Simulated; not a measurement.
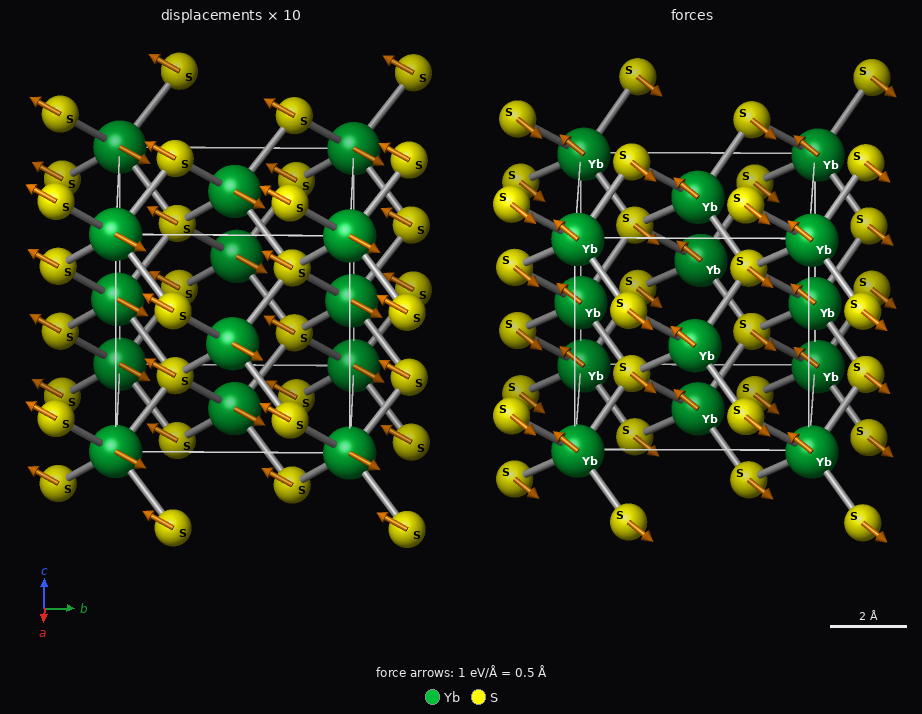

Left: solid YbS (built on the zincblende type), with orange arrows for the displacements applied to it (without the part that the change of the cell carries along). Right: the displaced structure with the computed forces. Besides, the cell is strained by +1.5 % roughly along [3 −2 1], −0.3 % along [1 3 1], −2.6 % roughly along [1 0 −2] (volume −1.4 %). Style: ball-and-stick. Shown: the conventional cell (4 times the calculation's cell), from a free direction. Lengths and directions refer to the drawn axes.

Method: DFT r2SCAN, scalar-relativistic, plane waves, PAW. Set-up: plane-wave cutoff 500 eV; k-point mesh 10 × 10 × 10; occupations gaussian; smearing width 0.05 eV; no spin polarisation.

Describe the distortion and the response.

Answer. Atoms are displaced by 0.09 Å relative to the cell: S 0.09 Å along [−1 −2 1], Yb 0.09 Å along [1 2 −1]. No relaxation follows. Energy change: +92.2 meV per atom. Pressure: 0.0 GPa before, 1.9 GPa after. The principal stresses (compression positive) are 9.1 GPa along [3 2 −3], −0.3 GPa roughly along [−1 3 2], −2.9 GPa along [3 −1 3]. The largest forces, 1.7 eV/Å, act on Yb and S; on the Yb atom it points roughly along [−1 −2 1]. The forces point straight back along the displacements (cosine −0.98). Some distances before and after: S–Yb 2.684 → 2.462 to 2.814 Å. The space group (tolerance 0.01 Å) goes from F-43m (No. 216) to P1 (No. 1).

Limits of the set-up: 4f states are treated without a Hubbard U.

Wall-clock times with 2 atoms in the input: r2SCAN single point, 90 s; r2SCAN elastic-constant run, 3.9 min. They ran on 2 threads of Arm Neoverse V1. Launch command: `dft run input.yaml --threads 2 --pin off --max-ram 2662MiB --backend cpu --events-out ev --progress --plain --runs-dir out`. This isn't a like-for-like benchmark. The hosts were shared with other jobs. The program was a development build.
